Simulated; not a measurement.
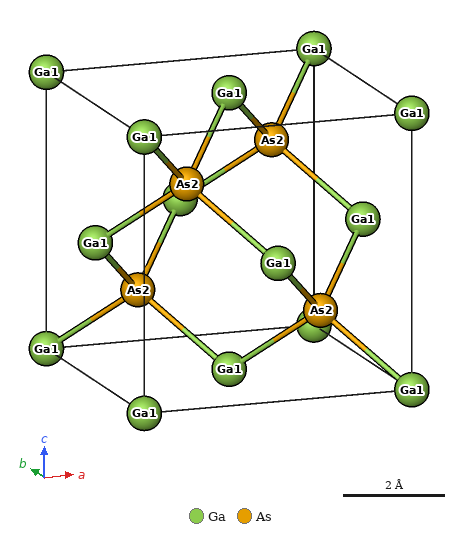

Reference structure: solid GaAs (built on the zincblende type) at its r2SCAN-relaxed geometry. A ball-and-stick model of the conventional cell (4 times the calculation's cell), seen slightly off an axis. Lengths and directions refer to the drawn axes.

Method: DFT, PBE, plane waves, PAW. (plane-wave cutoff 420 eV; k-point mesh 8 × 8 × 8; occupations fermi dirac; smearing width 0.02 eV; no spin polarisation)

Change: All lengths are scaled by +1.0 % (volume +3.0 %). The atoms were relaxed with r2SCAN under that strain, and this is a single point on that geometry.

What is the effect?

Among the bonded contacts that change: As–Ga 2.454 → 2.478 Å. The space group stays F-43m (No. 216). Energy change: −7.4 meV per atom. Pressure: 2.8 GPa before, 0.7 GPa after. All forces vanish by symmetry.

Time and hardware: of two timed runs behind this (PBE single point; inputs of 2 atoms), the shorter took 1.1 s of wall time and the longer 1.2 s, on 2 threads of AMD EPYC 7R13 (Zen 3). The hosts were shared, so the times are rough. The program was a development build.
